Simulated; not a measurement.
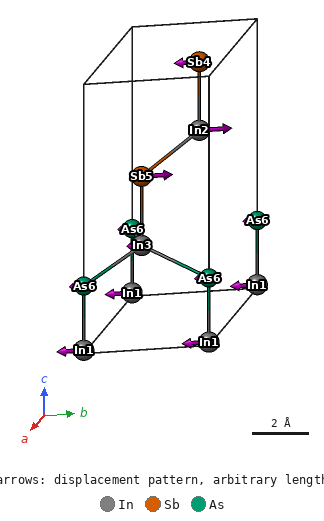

The lowest optical mode of solid In3Sb2As (a generated structure), space group P3m1 (No. 156), at the zone centre. The purple arrows are the displacements of the atoms (eigenvector over the root of the mass), of arbitrary overall length and sign. The picture is a ball-and-stick view of the cell of the calculation, seen from a free direction.

All numbers below come from DFT PBE, scalar-relativistic, plane waves, PAW.

The input:
```yaml
crystal:
  lattice:
    - [4.5912149247, 0.0, 0.0]
    - [-2.2956074623, 3.9761087591, 0.0]
    - [0.0, 0.0, 11.2448941935]
  atoms:
    - { symbol: In, position: [0.0, 0.0, 0.0125779936] }
    - { symbol: In, position: [0.3333333333, 0.6666666667, 0.6672759342] }
    - { symbol: In, position: [0.6666666667, 0.3333333333, 0.3205490836] }
    - { symbol: Sb, position: [0.3333333333, 0.6666666667, 0.9217549669] }
    - { symbol: Sb, position: [0.6666666667, 0.3333333333, 0.5768704102] }
    - { symbol: As, position: [0.0, 0.0, 0.2509706114] }
basis:
  ecutwfc: 420
kpoints:
  mp_grid: { grid: [12, 12, 4] }
hamiltonian:
  xc: pbe
scf:
  occupations: { method: fermi_dirac, width: 0.15 }
output:
  eigenvalues: true
phonons:
  method: dfpt
  eigenvectors: true
  qmesh: [2, 2, 1]
  temperatures: { t_max: 1000, t_step: 100 }
  qpath:
    path:
      - [[0.0, 0.0, 0.0], [0.5, 0.0, 0.0], [0.33333333, 0.33333333, 0.0], [0.0, 0.0, 0.0], [0.0, 0.0, 0.5], [0.5, 0.0, 0.5], [0.33333333, 0.33333333, 0.5], [0.0, 0.0, 0.5]]
      - [[0.5, 0.0, 0.5], [0.5, 0.0, 0.0]]
      - [[0.33333333, 0.33333333, 0.5], [0.33333333, 0.33333333, 0.0]]
    npoints: 8
```

Launched with:
```bash
dft run input.yaml --threads 4 --pin off --max-ram 8192MiB --backend cpu --events-out ev --progress --plain --runs-dir out
```

The frequencies depend somewhat on the k-mesh and the smearing.

Q: Is this crystal at a minimum with respect to the drawn distortion?

A: Yes: this softest mode has a real frequency, and so have all others here. That speaks for this wave vector alone: the rest of the zone isn't judged here. This is the E mode (doubly degenerate; one member of the set is drawn) at 31 cm⁻¹, the lowest optical level, infrared- and Raman-active by symmetry. The In (1b) and Sb (1c) sublattices move against the In (1a) and Sb (1b) and As and In (1c) sublattices, along b; it mainly bends the In–Sb, As–In bonds; the kinetic energy is shared as In 52 %, Sb 46 %, As 2 %. In this calculation the crystal has no gap, so free carriers would screen its infrared response.

Timing: the PBE phonon run behind this needed 19 min (wall time) on 4 threads of Intel Xeon Platinum 8375C (Ice Lake), with a peak memory of 4.6 GiB. The host was shared with other jobs. The program was a development build.
